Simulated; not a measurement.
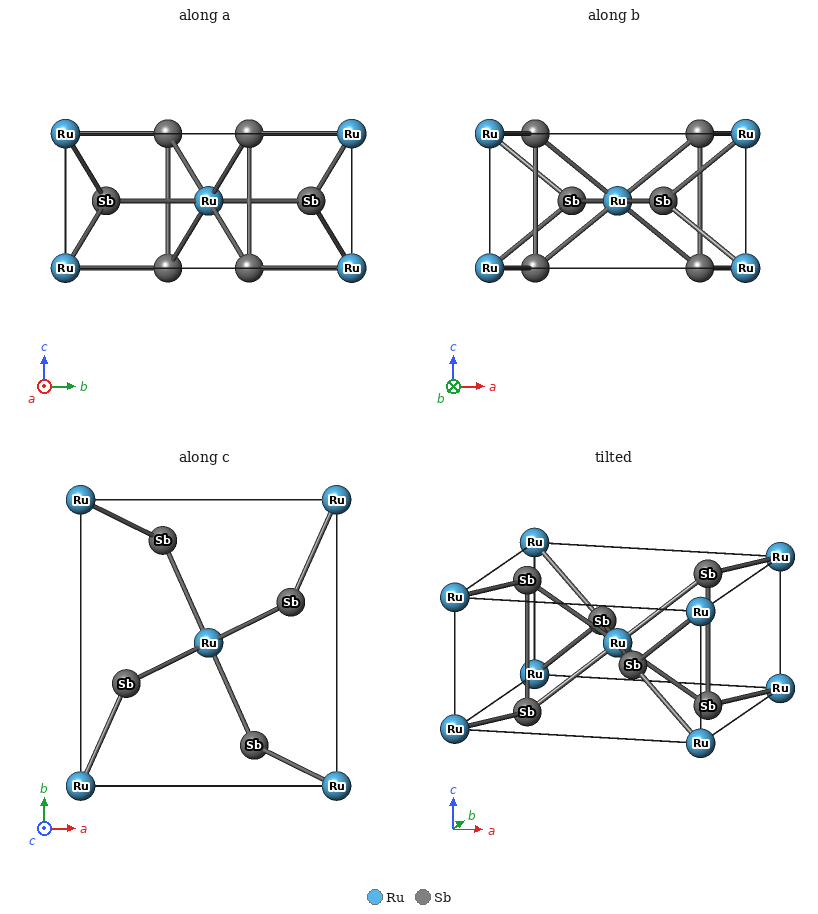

An orthographic ball-and-stick view of the structure, along the a axis, along the b axis, along the c axis and slightly off an axis. The wireframe shows the conventional unit cell.

Lattice parameters: a = 5.7956 Å, b = 6.4814 Å, c = 3.0448 Å, α = 90.000°, β = 90.000°, γ = 90.000°.

Question: Set out the cell and atoms as a CIF in P1 with every atom of the cell, with free fractional coordinates to two decimals.

Answer:
```cif
data_structure
_symmetry_space_group_name_H-M 'P 1'
_symmetry_Int_Tables_number 1
_cell_length_a 5.7956
_cell_length_b 6.4814
_cell_length_c 3.0448
_cell_angle_alpha 90.000
_cell_angle_beta 90.000
_cell_angle_gamma 90.000
_cell_volume 114.37
loop_
_atom_site_label
_atom_site_type_symbol
_atom_site_fract_x
_atom_site_fract_y
_atom_site_fract_z
_atom_site_occupancy
Ru1 Ru 0.00 0.00 0.00 1
Ru2 Ru 0.50 0.50 0.50 1
Sb1 Sb 0.18 0.36 0.00 1
Sb2 Sb 0.82 0.64 0.00 1
Sb3 Sb 0.68 0.14 0.50 1
Sb4 Sb 0.32 0.86 0.50 1
```

Starting structure: a generated cell, made by putting these elements into a known structure type (the compound may or may not exist in this form). The structure drawn was relaxed with the program, DFT, PAW plane waves, r2SCAN, spin-orbit.

At this level of theory the cell isn't at rest (compressed, at 20 GPa), so its distances can differ from those at equilibrium, the more so the softer the solid.

Run time: the run behind this (6 atoms in its input) took 49 min (wall time) on 2 threads (processor not recorded). Launch command: `dft run input.yaml --threads 2 --pin off --max-ram 2560MiB --backend cpu --events-out ev --progress --plain --runs-dir out`. The program was a development build.
